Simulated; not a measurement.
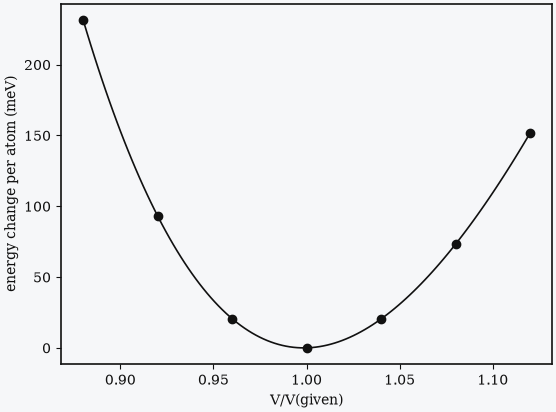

Calculation: plane-wave DFT, scalar-relativistic PAW made under PBE with cores redone for the functional, no dispersion; the given relaxed cell is scaled uniformly, energy at zero smearing counts from the unscaled cell, pressure at the given Fermi-Dirac smearing is positive in compression. Level: revPBE, no spin polarisation.

wave cutoff 420 eV; smearing width 0.1 eV; k mesh 16×16×16.

Cell as given: a = 2.705 Å, b = 2.705 Å, c = 2.705 Å, α = 60.00°, β = 60.00°, γ = 60.00°; 1 atom.

Caption: Energy change per atom against V/V(given) for Ru, space group Fm-3m (No. 225).

V(given) is 14.00 Å³/atom.

A third-order Birch–Murnaghan fit gives V0 = 13.98 Å³/atom, B0 = 294 GPa and B′ = 4.9. The energy change per atom is 232 meV at V/V(given) 0.88 and 152 meV at 1.12; the lowest computed point is at V/V(given) 1.00 (0 meV), in a single well.

Time and hardware: 7 timed runs behind this (revPBE equation of state) took 0.94 to 1.3 s of wall time each (median 1 s), on 2 threads of Arm Neoverse V1. The hosts were shared, so the times are rough. The program was a development build.
